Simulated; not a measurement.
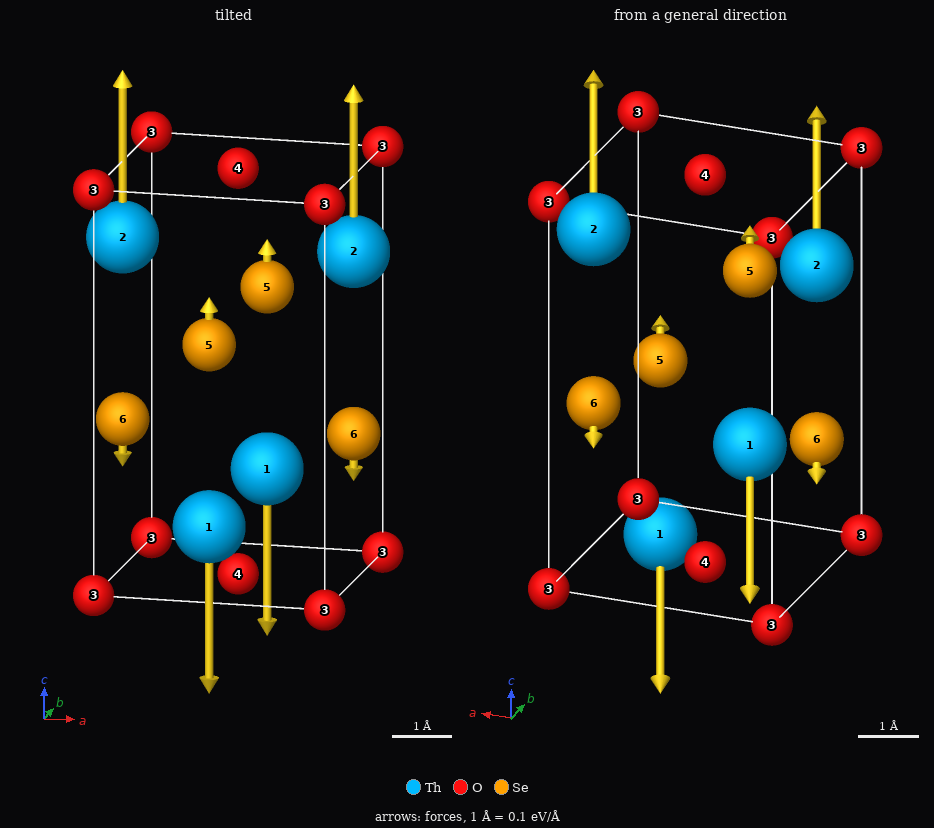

Crystal structure, spheres-only style, seen slightly off an axis and from a general direction. The lines enclose the simulation cell; boundary atoms appear with their images. The arrows are the computed forces on the atoms.

System: ThSeO. Calculation details: DFT PBEsol, scalar-relativistic, plane waves, PAW; a 420 eV plane-wave basis, k-grid 8×8×4, Gaussian smearing of 0.05 eV, no spin polarisation.

**Could this be the end point of a relaxation?**

No. The atoms still feel forces of up to about 0.23 eV/Å, far above a usual threshold of 0.01 to 0.03 eV/Å.

**Which atom is pushed hardest?**

Th1 and Th2, about 0.23 eV/Å.

Its origin is a structure type known for this compound. Earlier steps of the study may have refined or changed the cell and positions. It was run through an electronic-structure code as a DFT input.

Timing: a run of the PBEsol single point behind this (6 atoms in its input) took 4 s on 4 threads of Arm Neoverse V2, with a peak memory of 0.55 GiB. The host was shared with other jobs. The program was a development build.
